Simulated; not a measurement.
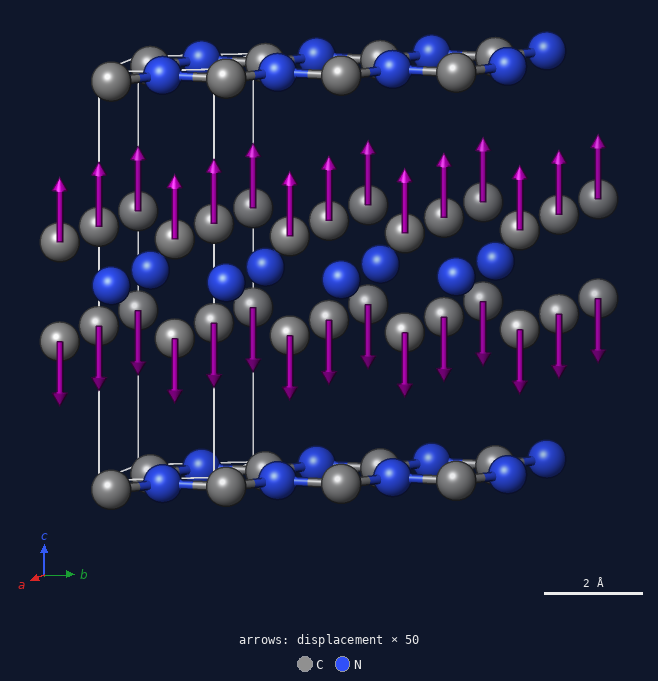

This is a relaxation of crystalline C3N2 (a generated structure, set up in P-6m2) (coarse preliminary run). The starting structure is drawn; purple arrows show the displacements (the part carried along by the change of the cell is left out), 50 times their true length.

A ball-and-stick model of the cell of the calculation, repeated 2 × 4 × 1 with one cell outlined, seen slightly off an axis.

The calculation used DFT PBE, scalar-relativistic, plane waves, PAW.

Input file:
```yaml
crystal:
  lattice:
    - [2.4042271979, 0.0, 0.0]
    - [-1.2021135989, 2.0821218298, 0.0]
    - [0.0, 0.0, 8.4771254588]
  atoms:
    - { symbol: C, position: [0.0, 0.0, 0.6216941064] }
    - { symbol: C, position: [0.0, 0.0, 0.3783058936] }
    - { symbol: C, position: [0.6666666667, 0.3333333333, 0.0] }
    - { symbol: "N", position: [0.6666666667, 0.3333333333, 0.5] }
    - { symbol: "N", position: [0.3333333333, 0.6666666667, 0.0] }
basis:
  ecutwfc: 420
kpoints:
  mp_grid: { grid: [12, 12, 2] }
hamiltonian:
  xc: pbe
scf:
  occupations: { method: gaussian, width: 0.1 }
  lower_state_search: "off"
output:
  forces: true
  stress: true
  eigenvalues: true
relax:
  adjacent_minimum: "off"
  f_tol: 0.04
  max_steps: 70
  cell: { stress_tol: 0.4 }
```

Run as
```bash
dft run input.yaml --threads 1 --pin off --max-ram 2560MiB --backend cpu --events-out ev --progress --plain --runs-dir out
```

> Which element moves most?

Carbon: up to 0.027 Å, against 0.000 Å for nitrogen.

> What did the optimiser do to the structure, and how much energy did it gain?

The largest moves relative to the cell, 0.027 Å, are those of C1 and C2. C2 goes along −c. N stays in place. Cell: a = b 2.404 → 2.391 Å (−0.5 %), c 8.477 → 8.422 Å (−0.6 %). Volume −1.7 %. Near-neighbour distances that change, for instance: C3–N5 1.388 → 1.381 Å. The space group stays P-6m2 (No. 187). The energy falls by 3.9 meV per atom in 2 accepted moves (3 points after the start). The largest force component goes from 0.63 to 0.00038 eV/Å. The pressure goes from −1.07 to −0.07 GPa. The SCF was repeated once at an unchanged geometry on a basis and grid sized afresh for the cell, which shifted the energy by 0.7 meV per atom at most. Cost: 12 s on 1 thread of Arm Neoverse V1, on a shared host, peak memory 0.32 GiB.

Limits of the set-up: the k-point mesh may be coarse for a cell with partly filled bands.
